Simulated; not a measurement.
**CaSe: density, localisation and related maps**

Input file:

```
crystal:
  lattice:
    - [0.0, 2.9675351117, 2.9675351117]
    - [3.0645735098, 0.0, 2.9675351117]
    - [3.0645735098, 2.9675351117, 0.0]
  atoms:
    - { symbol: Ca, position: [0.0, 0.0, 0.0] }
    - { symbol: Se, position: [0.5, 0.5, 0.5] }
kpoints:
  mp_grid: { grid: [8, 8, 8] }
  band_path:
    path:
      - [0.0, 0.0, 0.0]
      - [0.5, 0.0, 0.5]
      - [0.625, 0.25, 0.625]
      - [0.375, 0.375, 0.75]
      - [0.5, 0.5, 0.5]
      - [0.5, 0.25, 0.75]
    npoints: 1
hamiltonian:
  xc: pbe
scf:
  occupations: { method: fermi_dirac, width: 0.02 }
  n_extra_bands: 4
output:
  forces: true
  stress: true
  eigenvalues: true
  write_density: true
  write_potential: true
  elf: true
  volumetric_format: npy
```

Run with:

```sh
dft run input.yaml --threads 4 --pin off --max-ram 3686MiB --backend cpu --events-out ev --progress --plain --runs-dir out
```

Below, planes, directions and counts refer to the conventional cell (a = 4.20 Å, b = 4.20 Å, c = 6.13 Å, α = 90.00°, β = 90.00°, γ = 90.00°).

Space group I4/mmm; started from the rocksalt prototype, which need not be the ambient phase; changed on purpose from its base cell (uniaxial x strain +3.3%).

These are results of DFT, PBE, plane waves, PAW, not measurements.

Core electrons are frozen (PAW), and the valence fields are smoothed inside the atomic spheres.

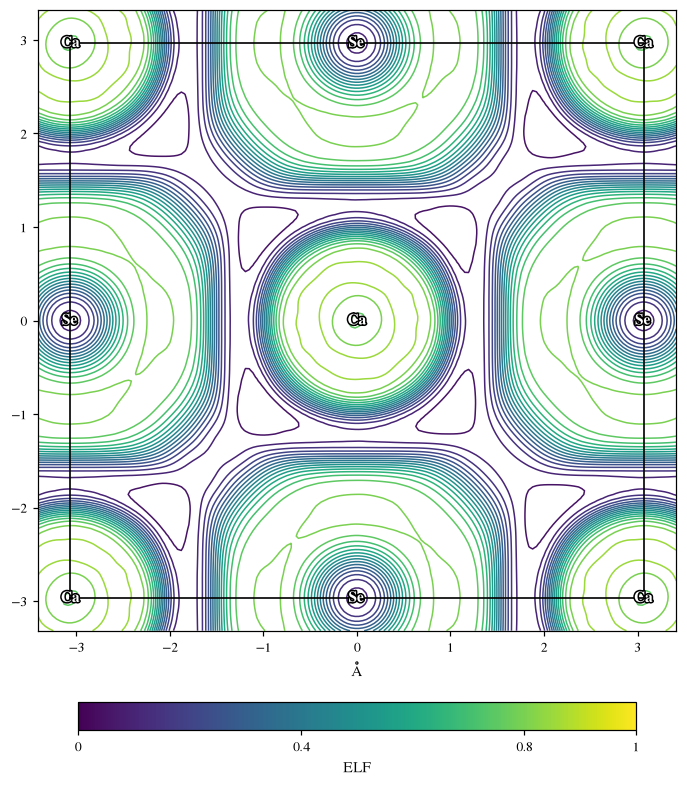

Figure 1. ELF on the (110) plane of the conventional cell.

### Describe what can be read from this map.

The plane passes through Ca and Se nuclei. Ca–Se (2.97 Å): the ELF is about 0.35 at the midpoint: an ionic contact with no shared pair. Ca–Se (3.06 Å): the ELF is about 0.35 at the midpoint and 0.05 at its lowest between the atoms: an ionic contact with no shared pair. The features right at Ca lie inside the PAW spheres, where the map follows smoothed inner orbitals and isn't to be read closely.

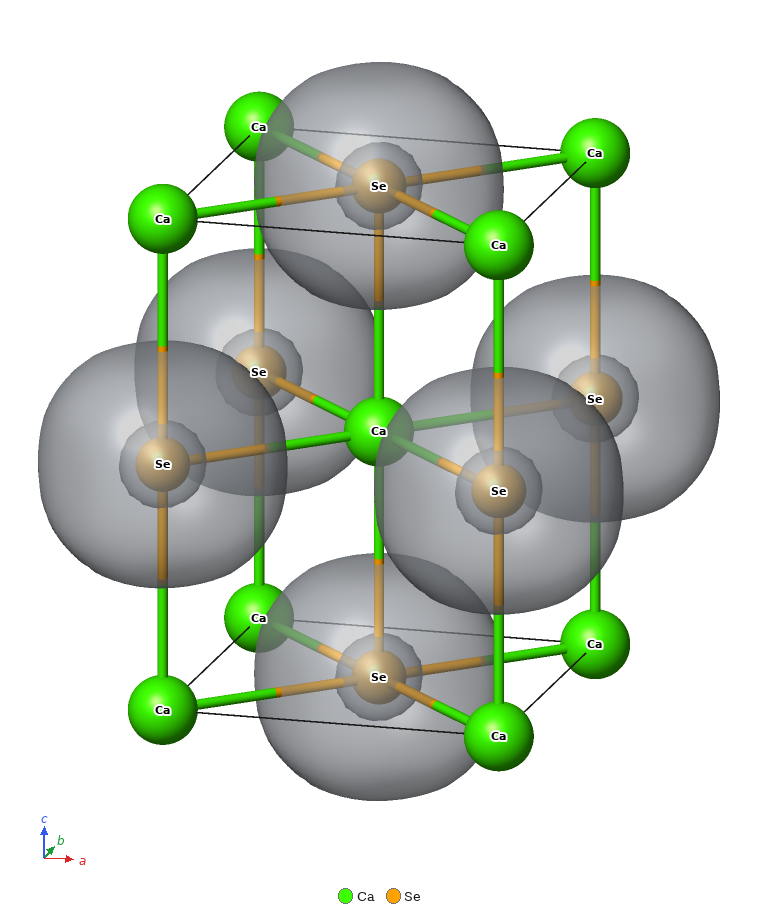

Figure 2. Isosurface of the ELF at 0.6 (grey), seen slightly off an axis. Only the valence region is drawn (cores and ρ < 0.01 e/Å³ removed). Sticks mark near contacts.

### Where are the electrons localised?

The surface consists of two regions wrapped around Se (the valence shell of each), counted in one cell of 4 atoms. Regions shared between cells count once.

### Does the calculation make it a metal, or give it a gap?

It is gapped, with a Kohn–Sham gap of 2.1 eV at the computed k-points (the band edges may lie off the mesh, which would make the gap smaller).

The PBE single point behind this (2 atoms in its input) took 1.5 s (wall time) on 4 threads (processor not recorded). The program was a development build.
